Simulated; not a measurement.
# CoGe: a changed input and its effect

System: CoGe (P2₁3, 8 atoms in the cell).
Method of run A: DFT PBE, scalar-relativistic, plane waves, PAW, no spin polarisation.

The structure was built on a prototype by a generator; it need not be a known phase. Text and figures count atoms from 1; the logs count them from 0 in places.

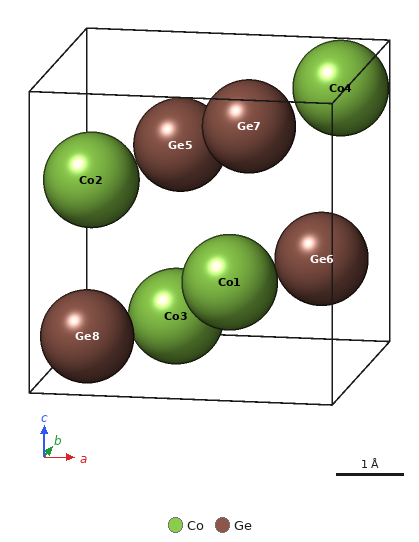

**Figure 1.** The input geometry (spheres-only view of the cell of the calculation, seen slightly off an axis; atoms are numbered from 1 in the order of the input).

Input, run A:
```yaml
crystal:
  lattice:
    - [4.6352061402, 0.0, 0.0]
    - [0.0, 4.6352061402, 0.0]
    - [0.0, 0.0, 4.6352061402]
  atoms:
    - { symbol: Co, position: [0.6357931814, 0.1357931814, 0.3642068186] }
    - { symbol: Co, position: [0.1357931814, 0.3642068186, 0.6357931814] }
    - { symbol: Co, position: [0.3642068186, 0.6357931814, 0.1357931814] }
    - { symbol: Co, position: [0.8642068186, 0.8642068186, 0.8642068186] }
    - { symbol: Ge, position: [0.3394237081, 0.8394237081, 0.6605762919] }
    - { symbol: Ge, position: [0.8394237081, 0.6605762919, 0.3394237081] }
    - { symbol: Ge, position: [0.6605762919, 0.3394237081, 0.8394237081] }
    - { symbol: Ge, position: [0.1605762919, 0.1605762919, 0.1605762919] }
basis:
  ecutwfc: 420
kpoints:
  mp_grid: { grid: [8, 8, 8] }
  band_path:
    path:
      - [0.0, 0.0, 0.0]
      - [0.0, 0.5, 0.0]
      - [0.5, 0.5, 0.0]
      - [0.5, 0.5, 0.5]
      - [0.5, 0.0, 0.0]
      - [0.0, -0.5, -0.5]
    npoints: 1
hamiltonian:
  xc: pbe
scf:
  occupations: { method: gaussian, width: 0.1 }
  n_extra_bands: 7
output:
  forces: true
  stress: true
  eigenvalues: true
```

Launched with:
```bash
dft run input.yaml --threads 2 --pin off --max-ram 5120MiB --backend cpu --events-out ev --progress --plain --runs-dir out
```

Hardware: 2 threads of AMD EPYC (Zen 3), 189 GiB of memory available, shared host.

Output, shortened to warnings, some set-up lines, iterations and results (run A):
```
Basis set: ecut = 420 eV, 1935 PW (Γ), exchange–correlation on 64×64×64 points (8 copies of the dense FFT grid, shifted against one another)
Symmetry: 12 space group operations
k-points: 45 of 512 (time reversal used)
Initial density: superposition of atomic densities (neutral atoms: chi_scale 0, normalization atom), corrected by the library's trained network
[...]
SCF iter   1: F=—  HF=-37686.091800 eV  |F-HF|=—  |Δ(HF+E_count)|=         —  Δρ=7.47e-3  dr2=1.17e-2  ethr=1.77e-3  ⟨swp⟩=5.3  Hψ=10170  notcnv=0  defer=1
SCF iter   2: F=—  HF=-37686.088497 eV  |F-HF|=—  |Δ(HF+E_count)|=   3.30e-3  Δρ=2.92e-3  dr2=2.16e-3  ethr=9.45e-6  ⟨swp⟩=2.0  Hψ=4524  notcnv=0  defer=2
SCF iter   3: F=—  HF=-37686.088454 eV  |F-HF|=—  |Δ(HF+E_count)|=   4.29e-5  Δρ=7.00e-4  dr2=2.49e-4  ethr=1.74e-6  ⟨swp⟩=2.4  Hψ=4497  notcnv=0  defer=2
SCF iter   4: F=—  HF=-37686.088504 eV  |F-HF|=—  |Δ(HF+E_count)|=   4.93e-5  Δρ=1.38e-4  dr2=1.61e-5  ethr=2.01e-7  ⟨swp⟩=2.0  Hψ=4735  notcnv=0  defer=2
SCF iter   5: F=—  HF=-37686.088747 eV  |F-HF|=—  |Δ(HF+E_count)|=   2.44e-4  Δρ=6.62e-5  dr2=5.15e-6  ethr=1.30e-8  ⟨swp⟩=2.0  Hψ=4363  notcnv=0  defer=2
SCF iter   6: F=—  HF=-37686.088746 eV  |F-HF|=—  |Δ(HF+E_count)|=   1.13e-6  Δρ=2.43e-5  dr2=4.36e-7  ethr=4.15e-9  ⟨swp⟩=2.0  Hψ=4833  notcnv=0  defer=2
SCF iter   7: F=-37686.088746 eV  HF=-37686.088746 eV  |F-HF|=7.46e-8  |Δ(HF+E_count)|=   2.81e-8  Δρ=1.26e-5  dr2=9.82e-8  ethr=8.06e-11  ⟨swp⟩=7.5  Hψ=12009  notcnv=0
SCF 1 converged in 7 iterations: F = -37686.088746 eV  dr2 = 9.82e-8
NSCF: frozen V_eff on 6 k-points
SCF converged after 7 iterations
Free energy (F): -37686.088746 eV
Harris-Foulkes:  -37686.088746 eV  (|F-HF|=7.46e-8)
Internal energy: -37686.077892 eV  (E = F + TS)
E sigma→0 (E₀):  -37686.083319 eV
Entropy (-TS):   -0.010854 eV (-1.357 meV/atom)
Fermi energy:    17.078661 eV
--- Per-component energies (eV) ---
  E_band       = -1201.935292
  E_kinetic    = 2274.820046
  E_local      = -19639.792401  (includes V_loc(G=0)·N_el)
  E_nonlocal   = 3514.375345
  E_hartree    = 8484.973138
  E_xc         = -942.343365
  E_vxc        = -1085.286252  (∫ρ·V_xc dr)
  E_paw        = -14157.239136  (= ΣΔE_a)
  E_vpaw       = -3235.955658  (= ΣTr[D̂ρ^β])
  E_aug_tail   = 0.001541  (compensation charges beyond the density's cutoff)
  E_ewald      = -17220.873060
  E_smearing   = -0.010854  (= −TS)
  E_closure    = -0.000000  (closes the sum)
  Σ components = -37686.088746   (vs F -37686.088746, Δ=0.00e0)
--- Forces (eV/Å), atoms counted from 1 ---
  atom   1  Co     0.00001724     0.00001724    -0.00001724
  atom   2  Co     0.00001724    -0.00001724     0.00001724
  atom   3  Co    -0.00001724     0.00001724     0.00001724
  atom   4  Co    -0.00001724    -0.00001724    -0.00001724
  atom   5  Ge     0.00009191     0.00009191    -0.00009191
  atom   6  Ge     0.00009191    -0.00009191     0.00009191
  atom   7  Ge    -0.00009191     0.00009191     0.00009191
  atom   8  Ge    -0.00009191    -0.00009191    -0.00009191
  max |Σ_I F_I| component: 1.62e-16 eV/Å
--- Stress (GPa, compression-positive) ---
        0.044451      -0.000000       0.000000
       -0.000000       0.044451       0.000000
        0.000000       0.000000       0.044451
  P = ⅓ Tr σ = 0.0445 GPa (0.445 kbar)
```

The input of run B differs as follows (lines with − go, lines with + come):
```diff
-  ecutwfc: 420
+  ecutwfc: 500
-  xc: pbe
+  xc: r2scan
```

Predict how the results change.

The total energies belong to different methods, so their difference says nothing on which is more stable or more accurate. The pressure goes from 0.04 to −6.41 GPa. The largest force goes from 0.000 to 0.118 eV/Å. The functional changes from PBE to r2SCAN. The SCF takes 9 iterations against 7. The plane waves at Γ go from 1935 to 2517. On the same kind of shared host run B took about 2.4 times as long.

Output, shortened to warnings, some set-up lines, iterations and results (run B):
```
Basis set: ecut = 500 eV, 2517 PW (Γ), exchange–correlation on 144×144×144 points (64 copies of the dense FFT grid, shifted against one another)
Symmetry: 12 space group operations
k-points: 45 of 512 (time reversal used)
Initial density: superposition of atomic densities (neutral atoms: chi_scale 0, normalization atom), corrected by the library's trained network
[...]
SCF iter   1: F=—  HF=-37737.692682 eV  |F-HF|=—  |Δ(HF+E_count)|=         —  Δρ=1.72e-2  dr2=1.68e-1  dr2_τ=1.82e-1  ethr=1.77e-3  ⟨swp⟩=5.8  Hψ=10748  notcnv=0  defer=3
SCF iter   2: F=—  HF=-37737.938363 eV  |F-HF|=—  |Δ(HF+E_count)|=   2.46e-1  Δρ=4.72e-3  dr2=6.56e-3  dr2_τ=8.65e-4  ethr=1.36e-4  ⟨swp⟩=3.0  Hψ=6768  notcnv=0  defer=72
SCF iter   3: F=—  HF=-37737.939833 eV  |F-HF|=—  |Δ(HF+E_count)|=   1.47e-3  Δρ=6.74e-3  dr2=3.26e-2  dr2_τ=2.27e-4  ethr=5.29e-6  ⟨swp⟩=2.0  Hψ=6066  notcnv=0  defer=72
SCF iter   4: F=—  HF=-37737.937267 eV  |F-HF|=—  |Δ(HF+E_count)|=   2.57e-3  Δρ=2.42e-3  dr2=2.76e-3  dr2_τ=4.15e-5  ethr=5.29e-6  ⟨swp⟩=2.0  Hψ=5866  notcnv=0  defer=72
SCF iter   5: F=—  HF=-37737.937947 eV  |F-HF|=—  |Δ(HF+E_count)|=   6.79e-4  Δρ=1.58e-3  dr2=1.39e-3  dr2_τ=4.98e-5  ethr=2.23e-6  ⟨swp⟩=2.0  Hψ=3720  notcnv=0  defer=72
SCF iter   6: F=—  HF=-37737.938303 eV  |F-HF|=—  |Δ(HF+E_count)|=   3.56e-4  Δρ=3.39e-4  dr2=7.78e-5  dr2_τ=7.53e-7  ethr=1.12e-6  ⟨swp⟩=2.0  Hψ=5828  notcnv=0  defer=72
SCF iter   7: F=—  HF=-37737.938359 eV  |F-HF|=—  |Δ(HF+E_count)|=   5.63e-5  Δρ=3.22e-4  dr2=7.32e-5  dr2_τ=1.24e-6  ethr=6.27e-8  ⟨swp⟩=2.2  Hψ=4111  notcnv=0  defer=72
SCF iter   8: F=—  HF=-37737.938366 eV  |F-HF|=—  |Δ(HF+E_count)|=   6.83e-6  Δρ=4.18e-5  dr2=1.49e-6  dr2_τ=3.44e-8  ethr=5.90e-8  ⟨swp⟩=2.0  Hψ=3949  notcnv=0  defer=72
SCF iter   9: F=-37737.938368 eV  HF=-37737.938368 eV  |F-HF|=4.27e-8  |Δ(HF+E_count)|=   1.31e-6  Δρ=9.08e-6  dr2=4.84e-8  dr2_τ=2.08e-9  ethr=8.06e-11  ⟨swp⟩=7.8  Hψ=14827  …
SCF 1 converged in 9 iterations: F = -37737.938368 eV  dr2 = 4.84e-8
NSCF: frozen V_eff on 6 k-points
SCF converged after 9 iterations
Free energy (F): -37737.938368 eV
Harris-Foulkes:  -37737.938368 eV  (|F-HF|=4.27e-8)
Internal energy: -37737.928743 eV  (E = F + TS)
E sigma→0 (E₀):  -37737.933555 eV
Entropy (-TS):   -0.009625 eV (-1.203 meV/atom)
Fermi energy:    16.942264 eV
--- Per-component energies (eV) ---
  E_band       = -1333.308427
  E_kinetic    = 2275.151254
  E_local      = -19665.463598  (includes V_loc(G=0)·N_el)
  E_nonlocal   = 3532.441857
  E_hartree    = 8506.925860
  E_xc         = -909.355007
  E_vxc        = -1196.411994  (∫ρ·V_xc dr)
  E_paw        = -14251.232355  (= ΣΔE_a)
  E_vpaw       = -3367.671525  (= ΣTr[D̂ρ^β])
  E_aug_tail   = 0.000194  (compensation charges beyond the density's cutoff)
  E_vtau       = 74.786078  (kinetic-family band-sum trace: ∫τ·v_τ [+ j·A + Jᵃ·Aᵃ] dr)
  E_ewald      = -17220.873060
  E_core_change = -5.523888  (= ΣΔE_core)
  E_smearing   = -0.009625  (= −TS)
  E_closure    = -0.000000  (closes the sum)
  Σ components = -37737.938368   (vs F -37737.938368, Δ=0.00e0)
--- Forces (eV/Å), atoms counted from 1 ---
  atom   1  Co    -0.06813075    -0.06813075     0.06813075
  atom   2  Co    -0.06813075     0.06813075    -0.06813075
  atom   3  Co     0.06813075    -0.06813075    -0.06813075
  atom   4  Co     0.06813075     0.06813075     0.06813075
  atom   5  Ge    -0.03163166    -0.03163166     0.03163166
  atom   6  Ge    -0.03163166     0.03163166    -0.03163166
  atom   7  Ge     0.03163166    -0.03163166    -0.03163166
  atom   8  Ge     0.03163166     0.03163166     0.03163166
  max |Σ_I F_I| component: 6.94e-17 eV/Å
--- Stress (GPa, compression-positive) ---
       -6.414434      -0.000000       0.000000
       -0.000000      -6.414434       0.000000
        0.000000       0.000000      -6.414434
  P = ⅓ Tr σ = -6.4144 GPa (-64.144 kbar)
```

The two runs side by side:

| quantity | run A | run B |
| --- | --- | --- |
| outcome | converged | converged |
| free energy per atom (eV) | −4710.7611 | −4717.2423 |
| energy per atom, smearing taken to zero (eV) | −4710.7604 | −4717.2417 |
| gap on the mesh (eV) | 0.00 | 0.00 |
| pressure (GPa) | 0.04 | −6.41 |
| largest force (eV/Å) | 0.000 | 0.118 |
| SCF iterations | 7 | 9 |
| irreducible k-points | 45 | 45 |
| plane waves at Γ | 1935 | 2517 |
| wall time (shared host) | 39 s | 95 s |

For both runs: The run has no spin polarisation, so a magnetic state may lie lower. For run B: The cell is under a tension of 6.4 GPa at this level, so it is not at its volume of zero pressure.
